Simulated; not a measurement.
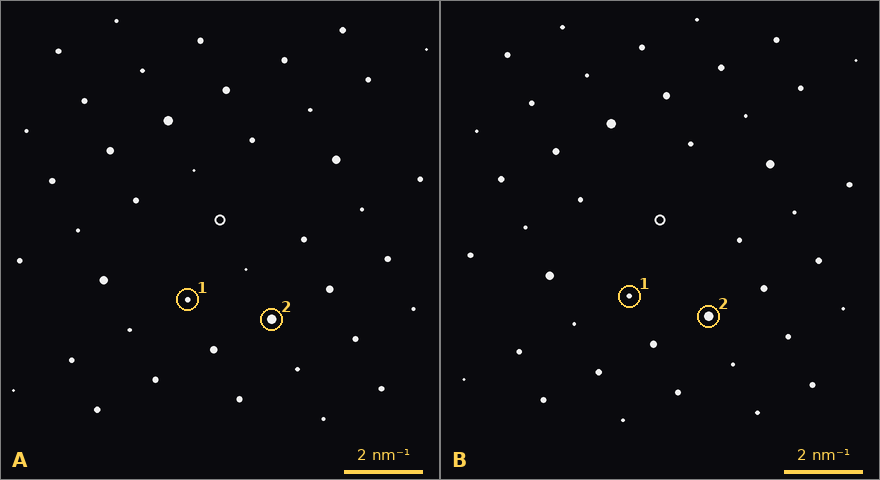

Kinematic electron diffraction patterns (200 kV, B = 0.5 Å², same scale) along [001] of the run's own cell, for the start and the end of one relaxation of CsSO2F with DFT, PAW plane waves, r2scan. k mesh 4×4×4. The start is a generated model structure, and the relaxation ends in the nearest stationary point of its symmetry, not necessarily the ground state. Spot 1 is -1 1 0 and spot 2 is -2 0 0 in both.

Start structure:

```
CELL_PARAMETERS angstrom
7.19149 0.00000 0.00000
0.00000 5.88294 0.00000
-1.43026 0.00000 4.63761
ATOMIC_POSITIONS crystal
Cs 0.28540 0.25000 0.15430
Cs 0.71460 0.75000 0.84570
F 0.87700 0.25000 0.76600
F 0.12300 0.75000 0.23400
O 0.69760 0.04220 0.33190
O 0.30240 0.54220 0.66810
O 0.30240 0.95780 0.66810
O 0.69760 0.45780 0.33190
S 0.83050 0.25000 0.42210
S 0.16950 0.75000 0.57790
```

> Which pattern belongs to the start structure, and which to the relaxed one?

A is the start: its cell gives d(1) = 4.469 Å, d(2) = 3.436 Å and an angle of 49.4°. B is the relaxed structure, with d(1) = 4.696 Å (+5.1 %), d(2) = 3.566 Å (+3.8 %) and 48.8°.

> What did the relaxation do to the structure and the energy?

The volume changed by +13.5 % to 22.27 Å³ an atom; with the mean shift removed, the atoms moved by up to 0.13 Å relative to the cell (O most); the space group stayed P2_1/m (No. 11); the free energy fell by 100 meV an atom. Relaxed cell: a = 7.424 Å, b = 6.240 Å, c = 5.003 Å, α = 90.00°, β = 106.12°, γ = 90.00°.

Cost: the run behind this (10 atoms in its input) needed 5.2 min of wall time on 2 threads of Arm Neoverse V1, with a peak memory of 1.1 GiB. Command: `dft run input.yaml --threads 2 --pin off --max-ram 2560MiB --backend cpu --events-out ev --progress --plain --runs-dir out`. The host was shared, so the time is rough. The program was a development build.
